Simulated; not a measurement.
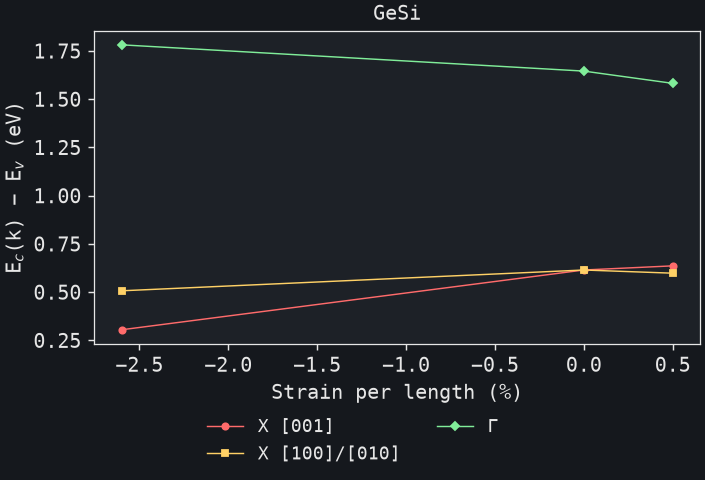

Lowest conduction level at each named k point, counted from the valence-band top at Γ.

System: zincblende GeSi, space group F-43m, 2 atoms in the primitive cell, relaxed with r2SCAN; unstrained, cubic a = 5.545 Å. The cell is strained along z with the other two lengths held; symmetry fixes the atoms. Points keep the names of the unstrained cell; those that the strain makes unlike carry their directions on the cubic axes x, y, z. Level of theory: PBE, built-in PAW set, no spin polarisation, no spin-orbit coupling, 8×8×8 k mesh, 420 eV cutoff, Fermi-Dirac smearing of 0.02 eV.

> How does the strain split the X points of the conduction band?

Unstrained, the X points are equivalent. At −2.6 % the lowest conduction level is 0.30 eV at X [001] and 0.51 eV at X [100]/[010] above the valence top, a splitting of 0.20 eV, or 78 meV for each 1 % of strain on average.

The values:
```
strain  X [001] (eV)  X [100]/[010] (eV)  Γ (eV)
−2.6 %          0.30                0.51    1.78
   0 %          0.61                0.61    1.65
+0.5 %          0.64                0.60    1.58
```

The smallest gap over all k points computed is 0.24, 0.56 and 0.54 eV in turn; it lies up to 0.06 eV under the lowest value plotted. The strain splits the threefold valence top at Γ, and levels count from its highest part. Spin-orbit coupling is left out, which matters for Ge. LDA, GGA and most meta-GGA functionals understate gaps. The cell was built by a generator and needn't be a form met in nature.

Time and hardware: 3 timed runs behind this (PBE single point; inputs of 2 atoms) needed 0.75 to 5.8 s of wall time each, on 2 to 4 threads (processor not recorded). Launch command of the longest: `dft run input.yaml --threads 2 --pin off --max-ram 2211MiB --backend cpu --events-out ev --progress --plain --runs-dir out`. The program was a development build.
